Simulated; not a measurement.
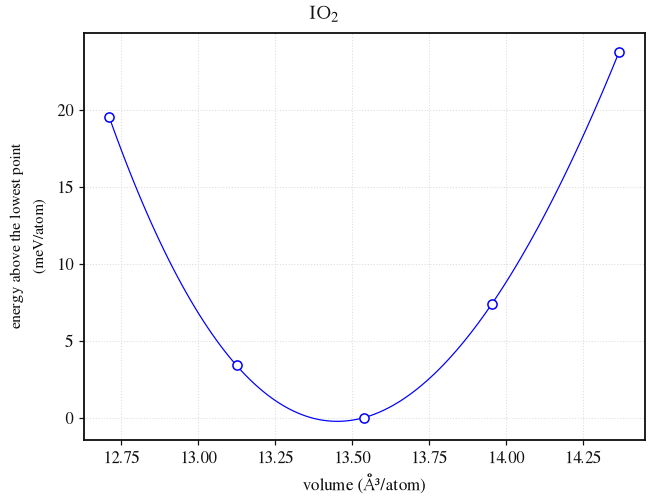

The figure shows the energy above the lowest point against volume for IO₂, space group Fm-3m (No. 225) (one of a set of cubic test structures, which need not be the stable phase).

Computed with a development build: equation of state of a cubic crystal from periodic Kohn-Sham density functional theory without spin, third-order Birch-Murnaghan fit to the free energies; pressure corrected for the finite basis. Level: r2SCAN.

- structure type: fluorite
- atoms in cell: 3
- space group number: 225
- lattice centring: face-centred primitive
- k mesh: 11×11×11
- occupation method: Fermi–Dirac
- occupation width: 0.1 eV
- wave cutoff: 1050 eV
- datasets: hand-made PAW
- density tolerance: 1e−09 eV
- bands: 19
- density cutoff ratio: 5
- search for lower states: default
- xc grid level: 2

From this curve and the settings, what does the calculation give for the pressure at the same points?

The pressure falls from 9.0 GPa at volume 12.71 Å³/atom to −7.9 GPa at 14.37 Å³/atom, and changes sign near 13.46 Å³/atom.

| volume (Å³/atom) | pressure (GPa) |
| --- | --- |
| 12.71 | 9.0 |
| 13.13 | 3.6 |
| 13.54 | −0.9 |
| 13.95 | −4.7 |
| 14.37 | −7.9 |

Caveats: cubic model structure, not the ambient form.
